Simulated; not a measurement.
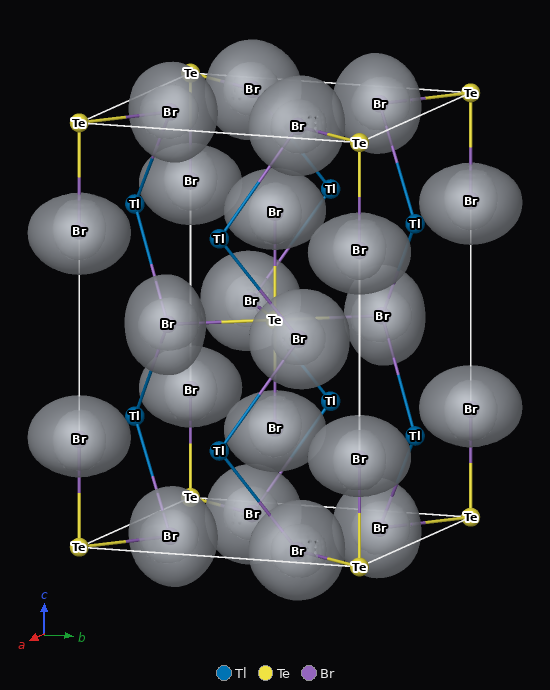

Figure 1: Tl$_{2}$TeBr$_{6}$. Isosurface of the electron localisation function at 0.8 (grey), seen slightly off an axis. Core shells and regions of very low density are left out. Sticks mark near contacts.

Space group P4/mnc.

Level of theory: DFT, r2SCAN, plane-wave PAW, default files, scalar-relativistic.

In a PAW calculation such maps are meaningful between the atoms, not at the nuclei.

Identify the bonds, lone pairs and shells in this picture.

Answer. At this value the surface marks out twelve regions wrapped around Br (the valence shell of each), counted in one cell of 18 atoms. Regions shared between cells count once. Along the contacts the grid gives the following. Te–Br (2.72 Å): the ELF peaks at about 0.80 between the atoms. Tl–Br (3.42 Å): the ELF is about 0.10 at the midpoint: no localised pair shows between them.

Timing: the run behind this (18 atoms in its input) took 87 s of wall time on one thread of Intel Xeon Platinum 8488C (Sapphire Rapids). The host was shared, so the time is rough. The program was a development build.
